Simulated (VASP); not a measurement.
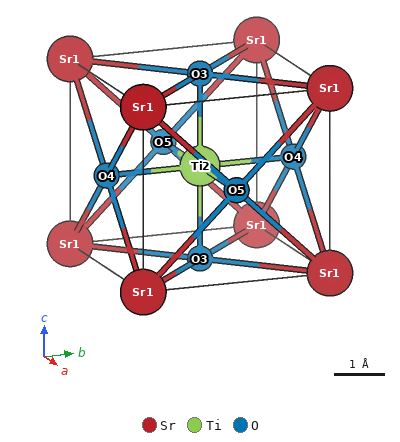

**Figure 1.** The input geometry (ball-and-stick view of the cell of the calculation, seen slightly off an axis; atoms are numbered from 1 in the order of the input).

Band-structure calculation, with input and output: SrTiO3

- system: SrTiO3 (5 atoms in the cell)
- method: DFT, r2SCAN, plane waves, PAW (VASP 6.6.1)

The structure was built on a prototype by a generator; it need not be a known phase. The geometry comes from this level: r2SCAN (a point of a series of strains). It belongs to a series of runs on one base structure; here: epitaxial_xy strain +3.0%.

### OSZICAR
```
N       E                     dE             d eps       ncg     rms          rms(c)
DAV:   1     0.415633930463E+03    0.41563E+03   -0.21715E+04  2240   0.161E+03
DAV:   2    -0.368241522078E+02   -0.45246E+03   -0.43356E+03  2544   0.448E+02
DAV:   3    -0.834914962875E+02   -0.46667E+02   -0.46280E+02  3080   0.140E+02
DAV:   4    -0.862246496692E+02   -0.27332E+01   -0.27253E+01  3524   0.279E+01
DAV:   5    -0.863015919909E+02   -0.76942E-01   -0.76917E-01  3156   0.393E+00    0.251E+01
DAV:   6    -0.625846719494E+02    0.23717E+02   -0.37579E+01  3156   0.650E+01    0.114E+01
DAV:   7    -0.631568775848E+02   -0.57221E+00   -0.37230E+00  2772   0.116E+01    0.730E+00
DAV:   8    -0.632165376284E+02   -0.59660E-01   -0.47260E-01  2740   0.551E+00    0.104E+00
DAV:   9    -0.632242328856E+02   -0.76953E-02   -0.56623E-02  3268   0.141E+00    0.663E-01
DAV:  10    -0.632258181775E+02   -0.15853E-02   -0.31323E-02  2820   0.183E+00    0.222E-01
DAV:  11    -0.632252522609E+02    0.56592E-03   -0.35455E-03  2848   0.756E-01    0.102E-01
DAV:  12    -0.632252468996E+02    0.53613E-05   -0.12989E-03  2996   0.278E-01    0.898E-02
DAV:  13    -0.632251781248E+02    0.68775E-04   -0.64195E-04  3260   0.282E-01    0.347E-02
DAV:  14    -0.632251609449E+02    0.17180E-04   -0.58152E-05  3052   0.701E-02    0.903E-03
DAV:  15    -0.632251610569E+02   -0.11201E-06   -0.13017E-05  2732   0.230E-02    0.350E-03
DAV:  16    -0.632251607521E+02    0.30488E-06   -0.11765E-06  3128   0.735E-03    0.174E-03
DAV:  17    -0.632251607593E+02   -0.72605E-08   -0.59441E-08  1524   0.250E-03
   1 F= -.63225161E+02 E0= -.63225161E+02  d E =-.103218E-15
       N       E                     dE             ncg
DAV:   1     0.305573403854E+04   -0.40397E+04      224
DAV:   2     0.144934485816E+04   -0.16064E+04      232
DAV:   3     0.125135095068E+04   -0.19799E+03      328
DAV:   4     0.124284978539E+04   -0.85012E+01      288
DAV:   5     0.124256540511E+04   -0.28438E+00      292
DAV:   6     0.124255541278E+04   -0.99923E-02      328
DAV:   7     0.124255530788E+04   -0.10491E-03      288
DAV:   8     0.124255530421E+04   -0.36648E-05      312
DAV:   9     0.124255530419E+04   -0.24059E-07      192
```

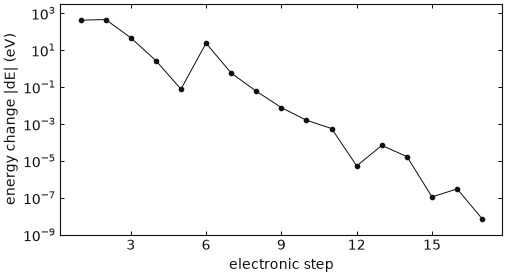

**Figure 2.** Convergence of the self-consistent field: energy change |dE| against the electronic step. It takes 17 electronic steps. The density is held fixed in the first few steps, and dE rises again when its update begins.

### Parts of OUTCAR
```
k-points           NKPTS =     40   k-points in BZ     NKDIM =     40   number of bands    NBANDS=     28

   NELECT =      40.0000    total number of electrons

   dimension x,y,z NGX =    30 NGY =   30 NGZ =   30
   dimension x,y,z NGXF=    60 NGYF=   60 NGZF=   60

  energy-cutoff  :      520.00
  volume of cell :       62.22
      direct lattice vectors                 reciprocal lattice vectors
     4.024057047  0.000000000  0.000000000     0.248505423  0.000000000  0.000000000
     0.000000000  4.024057047  0.000000000     0.000000000  0.248505423  0.000000000
     0.000000000  0.000000000  3.842234820     0.000000000  0.000000000  0.260265196

 k-points in reciprocal lattice and weights: KPOINTS created by Atomic Simulation Env
   0.00000000  0.00000000  0.00000000       0.005
   0.16666667  0.00000000  0.00000000       0.019
   0.33333333  0.00000000  0.00000000       0.019
   0.50000000  0.00000000  0.00000000       0.009
   0.16666667  0.16666667  0.00000000       0.019
   0.33333333  0.16666667  0.00000000       0.037
   0.50000000  0.16666667  0.00000000       0.019
   0.33333333  0.33333333  0.00000000       0.019
   0.50000000  0.33333333  0.00000000       0.019
   0.50000000  0.50000000  0.00000000       0.005
   0.00000000  0.00000000  0.16666667       0.009
   0.16666667  0.00000000  0.16666667       0.037
   0.33333333  0.00000000  0.16666667       0.037
   0.50000000  0.00000000  0.16666667       0.019
   0.16666667  0.16666667  0.16666667       0.037
   0.33333333  0.16666667  0.16666667       0.074
   0.50000000  0.16666667  0.16666667       0.037
   0.33333333  0.33333333  0.16666667       0.037
   0.50000000  0.33333333  0.16666667       0.037
   0.50000000  0.50000000  0.16666667       0.009
   0.00000000  0.00000000  0.33333333       0.009
   0.16666667  0.00000000  0.33333333       0.037
   0.33333333  0.00000000  0.33333333       0.037
   0.50000000  0.00000000  0.33333333       0.019
   0.16666667  0.16666667  0.33333333       0.037
   0.33333333  0.16666667  0.33333333       0.074
   0.50000000  0.16666667  0.33333333       0.037
   0.33333333  0.33333333  0.33333333       0.037
   0.50000000  0.33333333  0.33333333       0.037
   0.50000000  0.50000000  0.33333333       0.009
   0.00000000  0.00000000  0.50000000       0.005
   0.16666667  0.00000000  0.50000000       0.019
   0.33333333  0.00000000  0.50000000       0.019
   0.50000000  0.00000000  0.50000000       0.009
   0.16666667  0.16666667  0.50000000       0.019
   0.33333333  0.16666667  0.50000000       0.037
   0.50000000  0.16666667  0.50000000       0.019
   0.33333333  0.33333333  0.50000000       0.019
   0.50000000  0.33333333  0.50000000       0.019
   0.50000000  0.50000000  0.50000000       0.005

 E-fermi :   3.5654

 k-point     1 :       0.0000    0.0000    0.0000
  band No.  band energies     occupation
      1     -55.3680      2.00000
      2     -30.5646      2.00000
      3     -30.5259      2.00000
      4     -30.5259      2.00000
      5     -30.5120      2.00000
      6     -14.8176      2.00000
      7     -13.9318      2.00000
      8     -13.7475      2.00000
      9     -11.8901      2.00000
     10     -11.8901      2.00000
     11     -11.8346      2.00000
     12       0.5490      2.00000
     13       0.5490      2.00000
     14       0.7777      2.00000
     15       2.3100      2.00000
     16       2.3100      2.00000
     17       2.4709      2.00000
     18       3.0885      2.00000
     19       3.0885      2.00000
     20       3.1113      2.00000
     21       5.6261      0.00000
     22       5.7046      0.00000
     23       5.7046      0.00000
     24       7.6080      0.00000
     25       7.9295      0.00000
     26       9.2132      0.00000
     27       9.6354      0.00000
     28      10.2075      0.00000

 k-point     2 :       0.1667    0.0000    0.0000
  band No.  band energies     occupation
      1     -55.3677      2.00000
      2     -30.5730      2.00000
      3     -30.5642      2.00000
      4     -30.5254      2.00000
      5     -30.4740      2.00000
      6     -14.8378      2.00000
      7     -13.9032      2.00000
      8     -13.7518      2.00000
      9     -11.8818      2.00000
     10     -11.8261      2.00000
     11     -11.7558      2.00000
     12       0.2730      2.00000
     13       0.5375      2.00000
     14       0.7792      2.00000
     15       2.0489      2.00000
     16       2.1123      2.00000
     17       2.1933      2.00000
     18       2.3779      2.00000
     19       2.9566      2.00000
     20       2.9737      2.00000
     21       5.7352      0.00000
     22       6.1100      0.00000
     23       6.1704      0.00000
     24       7.8085      0.00000
     25       8.4820      0.00000
     26       9.6248      0.00000
     27      10.0297      0.00000
     28      10.8026      0.00000

 k-point     3 :       0.3333    0.0000    0.0000
  band No.  band energies     occupation
      1     -55.3672      2.00000
      2     -30.6200      2.00000
      3     -30.5633      2.00000
      4     -30.5245      2.00000
      5     -30.4450      2.00000
      6     -14.9211      2.00000
      7     -13.8873      2.00000
      8     -13.6307      2.00000
      9     -11.8652      2.00000
     10     -11.8088      2.00000
     11     -11.5222      2.00000
     12      -0.3184      2.00000
     13       0.5235      2.00000
     14       0.7998      2.00000
     15       1.3928      2.00000
     16       1.5756      2.00000
     17       1.6911      2.00000
     18       1.7837      2.00000
     19       2.8008      2.00000
     20       2.8130      2.00000
     21       5.7981      0.00000
     22       6.9247      0.00000
     23       6.9546      0.00000
     24       7.8406      0.00000
     25       9.5101      0.00000
     26      10.4967      0.00000
     27      10.8751      0.00000
     28      12.2436      0.00000

 k-point     4 :       0.5000    0.0000    0.0000
  band No.  band energies     occupation
      1     -55.3670      2.00000
      2     -30.6392      2.00000
      3     -30.5628      2.00000
      4     -30.5240      2.00000
      5     -30.4347      2.00000
      6     -14.9755      2.00000
      7     -13.8868      2.00000
      8     -13.5310      2.00000
      9     -11.8568      2.00000
     10     -11.8001      2.00000
     11     -11.4184      2.00000
     12      -0.6362      2.00000
     13       0.5247      2.00000
     14       0.8308      2.00000
     15       1.0389      2.00000
     16       1.3594      2.00000
     17       1.4504      2.00000
     18       1.6276      2.00000
     19       2.7324      2.00000
     20       2.7618      2.00000
     21       5.8305      0.00000
     22       7.2966      0.00000
     23       7.3115      0.00000
     24       7.8474      0.00000
     25       9.9257      0.00000
     26      10.9678      0.00000
     27      11.3451      0.00000
     28      12.1301      0.00000

 k-point     5 :       0.1667    0.1667    0.0000
  band No.  band energies     occupation
      1     -55.3675      2.00000
      2     -30.5814      2.00000
      3     -30.5637      2.00000
      4     -30.5387      2.00000
      5     -30.4612      2.00000
      6     -14.8205      2.00000
      7     -13.8645      2.00000
      8     -13.7970      2.00000
      9     -11.8171      2.00000
     10     -11.7870      2.00000
     11     -11.7287      2.00000
     12       0.1110      2.00000
     13       0.4185      2.00000
     14       0.7853      2.00000
     15       1.4270      2.00000
     16       1.9892      2.00000
     17       2.2004      2.00000
     18       2.2636      2.00000
     19       2.6603      2.00000
     20       2.7704      2.00000
     21       6.1408      0.00000
     22       6.2367      0.00000
     23       6.3792      0.00000
     24       8.3559      0.00000
     25       8.7062      0.00000
     26       9.9761      0.00000
     27      10.4389      0.00000
     28      11.1857      0.00000

 [... the levels of 34 k-points are left out ...]

 k-point    40 :       0.5000    0.5000    0.5000
  band No.  band energies     occupation
      1     -55.3638      2.00000
      2     -30.6554      2.00000
      3     -30.5731      2.00000
      4     -30.5731      2.00000
      5     -30.4619      2.00000
      6     -13.6331      2.00000
      7     -13.5010      2.00000
      8     -13.5010      2.00000
      9     -12.1352      2.00000
     10     -12.0658      2.00000
     11     -12.0658      2.00000
     12      -1.2737      2.00000
     13      -0.7513      2.00000
     14      -0.4423      2.00000
     15      -0.3185      2.00000
     16      -0.3185      2.00000
     17       0.0809      2.00000
     18       3.4356      2.00000
     19       3.5135      2.00000
     20       3.5135      2.00000
     21       7.9345      0.00000
     22       8.2068      0.00000
     23       8.2068      0.00000
     24      10.8113      0.00000
     25      11.0012      0.00000
     26      11.0012      0.00000
     27      11.4423      0.00000
     28      12.2122      0.00000

  Total       -3.6524413     -3.6524413      0.3640214      0.0000000      0.0000000      0.0000000
  in kB      -94.0549528    -94.0549528      9.3740077      0.0000000      0.0000000      0.0000000
  external PRESSURE =     -59.5786326 kB  Pullay stress =       0.0000000 kB

 POSITION                                       TOTAL-FORCE (eV/Angst)
 -----------------------------------------------------------------------------------
      0.00000      0.00000      0.00000         0.000000      0.000000      0.000000
      2.01203      2.01203      1.92112         0.000000      0.000000      0.000000
      2.01203      2.01203      0.00000         0.000000      0.000000      0.000000
      2.01203      0.00000      1.92112         0.000000      0.000000      0.000000
      0.00000      2.01203      1.92112         0.000000      0.000000      0.000000
 -----------------------------------------------------------------------------------
    total drift:                                0.000000      0.000000     -0.000000

  FREE ENERGIE OF THE ION-ELECTRON SYSTEM (eV)
  ---------------------------------------------------
  free  energy   TOTEN  =       -63.2251607593 eV

  energy  without entropy=      -63.2251607593  energy(sigma->0) =      -63.22516076
```

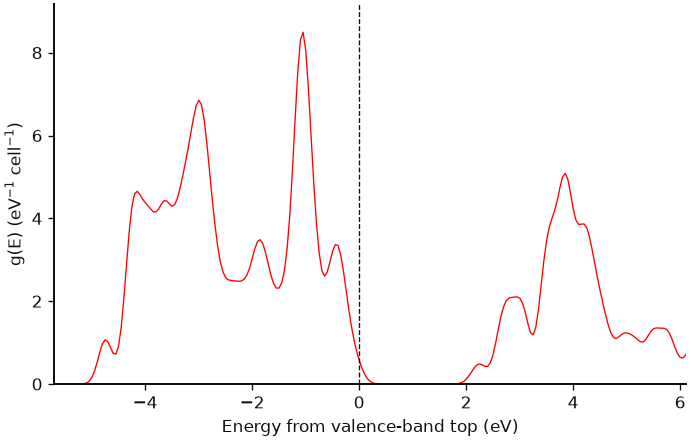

**Figure 3.** Density of states (the curve is built from the levels of the k mesh with Gaussians 0.3 eV wide, which also blur the band edges), with energies from the valence-band top. There is a gap of 2.11 eV on the k-point mesh. Small ripples come from the finite k-point mesh.

The run was set up as follows.

### INCAR
```
ENCUT = 520.000000
SIGMA = 0.010000
EDIFF = 1.00e-07
ALGO = Normal
METAGGA = R2SCAN
PREC = Accurate
IBRION = -1
ISIF = 2
ISMEAR = 0
NBANDS = 28
NELM = 120
NSW = 0
LASPH = .TRUE.
LCHARG = .TRUE.
LELF = .TRUE.
LWAVE = .FALSE.
LREAL = .FALSE.
```

### KPOINTS
```
KPOINTS created by Atomic Simulation Environment
0
Gamma
6 6 6
0 0 0
```

### KPOINTS_OPT
```
special points
4
Reciprocal
0.0000000000 0.0000000000 0.0000000000 1
0.0000000000 0.5000000000 0.0000000000 1
0.5000000000 0.5000000000 0.0000000000 1
0.5000000000 0.5000000000 0.5000000000 1
```

### POSCAR
```
Sr Ti O
 1.0000000000000000
     4.0240570466000003    0.0000000000000000    0.0000000000000000
     0.0000000000000000    4.0240570466000003    0.0000000000000000
     0.0000000000000000    0.0000000000000000    3.8422348202999999
 Sr  Ti  O
   1   1   3
Cartesian
  0.0000000000000000  0.0000000000000000  0.0000000000000000
  2.0120285233000001  2.0120285233000001  1.9211174101500004
  2.0120285233000001  2.0120285233000001  0.0000000000000000
  2.0120285233000001  0.0000000000000000  1.9211174101500004
  0.0000000000000000  2.0120285233000001  1.9211174101500004
```

Run as:
```bash
mpirun -np 1 vasp_std
```

### Summary

```json
{"quantity": "outcome", "value": "converged"}
{"quantity": "space group (tolerance 0.01 Å)", "value": "P4/mmm (123)"}
{"quantity": "electrons treated", "value": "40"}
{"quantity": "free energy", "value": "−63.2252 eV"}
{"quantity": "Fermi energy", "value": "3.565 eV"}
{"quantity": "band gap", "value": "2.11 eV"}
{"quantity": "pressure", "value": "−5.96 GPa"}
{"quantity": "largest force (length of the vector)", "value": "under 0.001 eV/Å"}
{"quantity": "hardware", "value": "1 CPU thread, shared host"}
{"quantity": "wall time", "value": "3.4 min"}
{"quantity": "peak memory", "value": "0.24 GiB"}
```

Hardware: one MPI rank of Intel Xeon Platinum 8488C. The machine was shared with other jobs.
